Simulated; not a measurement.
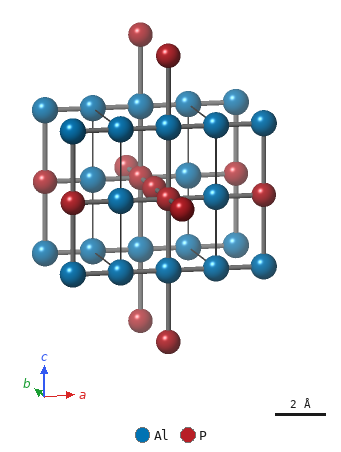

This is the input geometry for a relaxation of a crystal of Al$_{3}$P$_{2}$ (a generated structure, set up in Pmmm) (coarse preliminary run). A ball-and-stick model of the cell of the calculation, seen slightly off an axis.

Theory: DFT PBE, scalar-relativistic, plane waves, PAW.

Input file:
```yaml
crystal:
  lattice:
    - [3.99016064, 0.0, 0.0]
    - [0.0, 4.90865026, 0.0]
    - [0.0, 0.0, 5.9174834]
  atoms:
    - { symbol: Al, position: [0.0, 0.0, 0.5] }
    - { symbol: Al, position: [0.5, 0.0, 0.0] }
    - { symbol: Al, position: [0.0, 0.0, 0.0] }
    - { symbol: P, position: [0.5, 0.5, 0.5] }
    - { symbol: P, position: [0.5, 0.0, 0.5] }
basis:
  ecutwfc: 420
kpoints:
  mp_grid: { grid: [4, 4, 4] }
hamiltonian:
  xc: pbe
scf:
  occupations: { method: gaussian, width: 0.1 }
  lower_state_search: "off"
output:
  forces: true
  stress: true
  eigenvalues: true
relax:
  adjacent_minimum: "off"
  f_tol: 0.04
  max_steps: 70
  cell: { stress_tol: 0.4 }
```

Launched with:
```bash
dft run input.yaml --threads 1 --pin off --max-ram 2560MiB --backend cpu --events-out ev --progress --plain --runs-dir out
```

Where does the relaxation end?

Answer. The energy falls by 1284 meV per atom in 9 accepted moves (11 points after the start). All forces vanish by symmetry, so only the cell relaxes. The pressure goes from 22.72 to 0.03 GPa. At 2 points the geometry stayed and the basis and grid were re-selected for the new cell (energy shift of 17.4 meV per atom at most each time). The atoms keep their places relative to the cell (all moves are under 0.005 Å). The drawn cell changes as follows: a 3.990 → 5.208 Å (+30.5 %), b 4.909 → 4.359 Å (−11.2 %), c 5.917 → 5.230 Å (−11.6 %); the volume changes by +2.4 %. Near-neighbour distances that change, for instance: Al1–P5 1.995 → 2.604 Å, Al2–Al3 1.995 → 2.604 Å, Al1–Al3 2.959 → 2.615 Å, Al2–P5 2.959 → 2.615 Å. The space group, which depends on the tolerance, stays Pmmm (No. 47). Cost: 33 s on 1 thread of Intel(R) Xeon(R) Platinum 8488C (Sapphire Rapids), on a shared host, peak memory 0.42 GiB.

History of the run:

```
step  E − E(0), meV/atom  pressure, GPa  volume, Å³/atom                      note
   0                0.00          22.72           23.180                          
   1             -441.35          12.69           24.158                          
   2             -749.24           6.23           24.587                          
   3             -983.88           3.21           24.336                          
   4            -1148.44           2.27           23.754                          
   5            -1237.85           1.33           23.366                          
   6            -1262.47           0.34           23.411                          
   7            -1262.94          -1.16           24.051                          
   8            -1265.50           0.03           23.534                          
   9            -1282.89           0.53           23.534  same geometry, new basis
  10            -1283.90           0.03           23.745                          
  11            -1283.94           0.03           23.745  same geometry, new basis
```

Final geometry:

```
CELL_PARAMETERS angstrom
5.20770 0.00000 0.00000
0.00000 4.35918 0.00000
0.00000 0.00000 5.22986
ATOMIC_POSITIONS crystal
Al 0.00000 0.00000 0.50000
Al 0.50000 0.00000 0.00000
Al 0.00000 0.00000 0.00000
P 0.50000 0.50000 0.50000
P 0.50000 0.00000 0.50000
```

After the run, drawn alike:

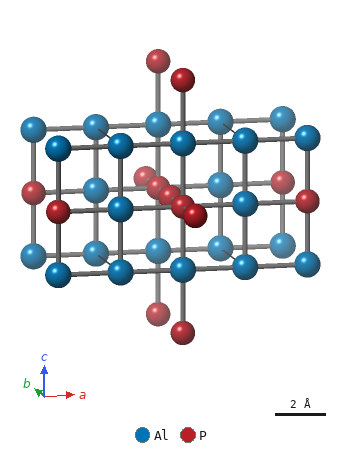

Limits of the set-up: the k-point mesh may be coarse for a cell with partly filled bands.
